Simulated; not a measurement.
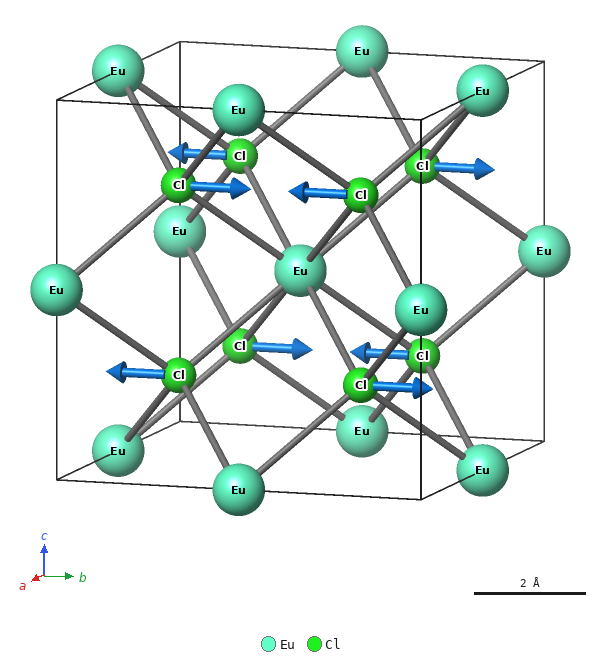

One vibrational mode of solid EuCl$_{2}$ (a generated structure) at the zone centre. Displacements are drawn as blue arrows; their common scale and sign are arbitrary. A ball-and-stick model of the conventional cell (4 times the calculation's cell), seen slightly off an axis. Lengths and directions refer to the drawn axes.

All numbers below come from DFT PBE, scalar-relativistic, plane waves, PAW. (plane-wave cutoff 420 eV; k-point mesh 8 × 8 × 8; occupations gaussian; smearing width 0.02 eV; collinear spin)

Frequencies are those without the non-analytic (LO–TO) term.

> Give the symmetry, activity and frequency of this mode.

This is the T₂g mode (triply degenerate; one member of the set is drawn) at 175 cm⁻¹, the highest optical level, Raman-active by symmetry. The Eu atoms stay at rest; atoms of one kind move against one another, with no net shift of their sublattice.

Limits of the set-up: 4f states are treated without a Hubbard U.

The PBE phonon run behind this took 11 min (wall time) on one thread of Arm Neoverse V1, with a peak memory of 1.5 GiB. Command: `dft run input.yaml --threads 1 --pin off --max-ram 2048MiB --backend cpu --events-out ev --progress --plain --runs-dir out`. The host was shared, and the program was a development build.
